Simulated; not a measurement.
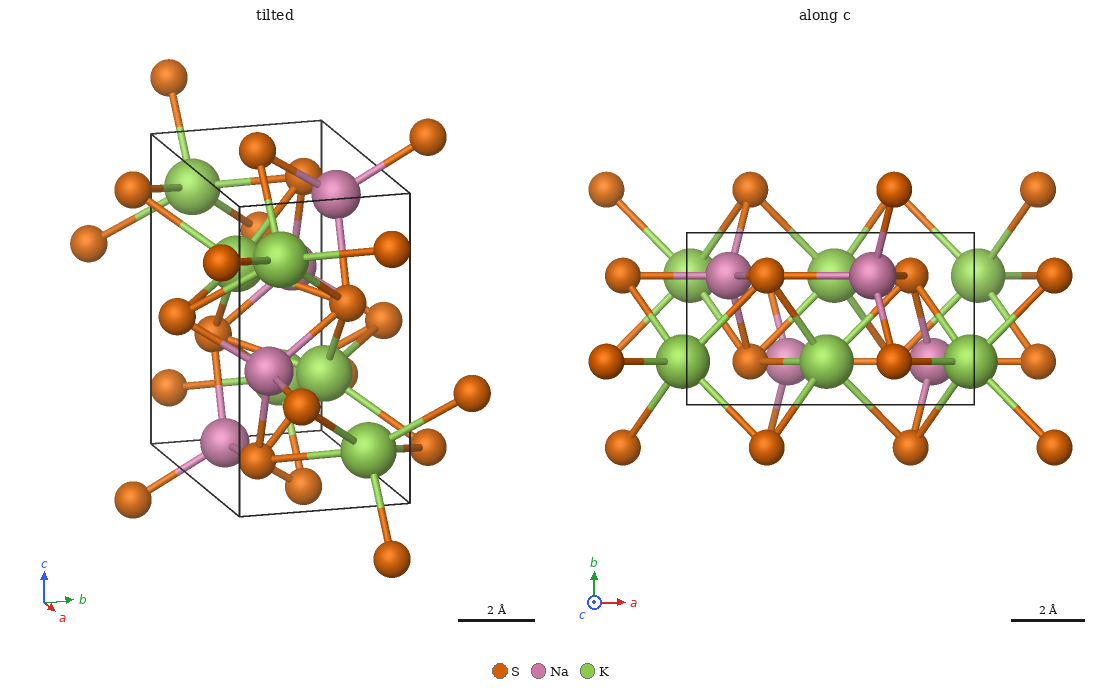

Shown here is a ball-and-stick view of the crystal, taken slightly off an axis and along the c axis. The edges of the conventional unit cell are marked. Some neighbours outside the box are added. Cell: a = 7.90 Å, b = 4.72 Å, c = 8.48 Å, α = 90.00°, β = 90.00°, γ = 90.00°.

Shown is a generated cell, made by putting these elements into a known structure type (the compound may or may not exist in this form), as it stood before any relaxation. It was run through an electronic-structure code as a DFT input.

**What is this?**

The stoichiometry is KNaS. The atoms follow space group Pnma (No. 62); the Bravais lattice is primitive orthorhombic. It has 12 atoms to the cell (4 K, 4 Na, 4 S).

Setup: DFT, PAW plane waves, PBE; a cutoff energy of 420 eV, k-point mesh 4×6×3, Gaussian smearing of 0.022 eV, no spin polarisation.

**What is the band gap, if any?**

A semiconductor at this level, with a gap of 2.38 eV on the k-mesh.

**Give the Bader charge of each element.**

K +0.76 e; Na +0.81 e; S -1.56 e.

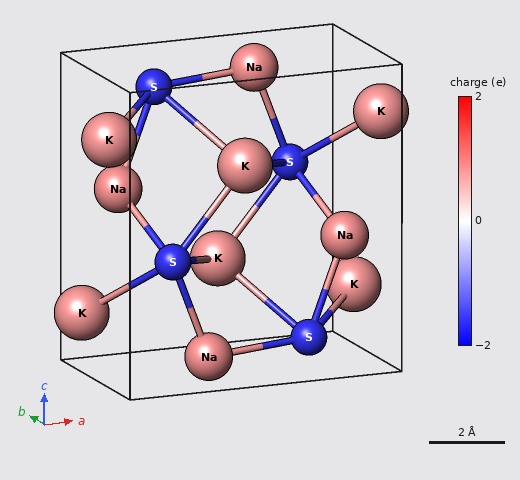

The atoms coloured by those charges. The run's cell of 12 atoms is drawn.

**Is the structure relaxed at this level of theory?**

No. The largest force is 0.07 eV/Å, on S. The pressure is -0.7 GPa, so the cell would contract.

Timing: the run behind this (12 atoms in its input) took 1.9 min of wall time on one thread (processor not recorded). The program was a development build.
